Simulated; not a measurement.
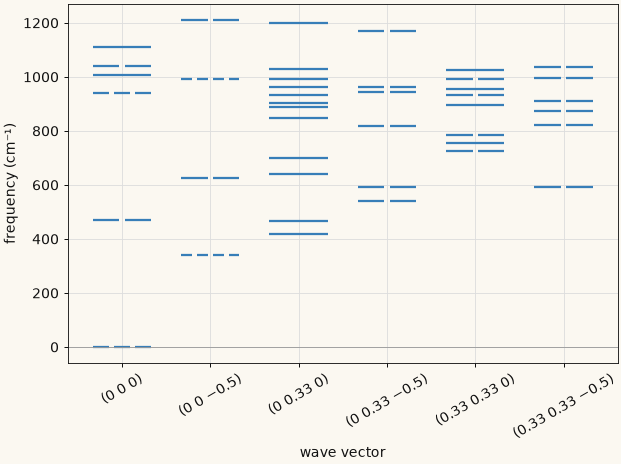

The figure shows the phonon frequencies at several wave vectors (in fractions of the reciprocal vectors of the given cell) for BN, space group P6_3mc (No. 186) (cell built by us, not taken from a database). Imaginary frequencies are drawn as negative.

The given structure:
```yaml
crystal:
  lattice:
    - [2.55453, 0.00000, 0.00000]
    - [-1.27726, 2.21229, 0.00000]
    - [0.00000, 0.00000, 4.22453]
  atoms:
    - { symbol: B, position: [0.33333, 0.66667, 0.31269] }
    - { symbol: B, position: [0.66667, 0.33333, 0.81269] }
    - { symbol: N, position: [0.66667, 0.33333, 0.18731] }
    - { symbol: N, position: [0.33333, 0.66667, 0.68731] }
```

Computed with an electronic-structure code: harmonic phonon frequencies at the irreducible points of a q mesh with atoms at rest in the given cell, q in fractions of the reciprocal cell vectors, no long-range term at q = 0, imaginary frequencies are negative, the first points where there are many; plane waves with PAW datasets. Level: PBE, no spin polarisation.

```csv
setting,value
wave cutoff,420 eV
k mesh,12×12×6
occupations,fixed
pressure,0 GPa
phonon method,linear response
q mesh,3×3×2
```

**Are there unstable modes?**

No frequency is imaginary, so the structure is stable to these displacements at the wave vectors computed.

**Where does the highest mode lie?**

The highest mode among the wave vectors computed lies at 1210.3 cm⁻¹, at (0 0 −0.5) (at the zone centre itself the field of polar modes is left out).

Run time: the PBE phonon run behind this took 5.1 min on one thread of Arm Neoverse V2, with a peak memory of 0.77 GiB. Command: `dft run input.yaml --threads 1 --pin off --max-ram 2560MiB --backend cpu --events-out ev --progress --plain --runs-dir out`. The host was shared, so the time is rough. The program was a development build.
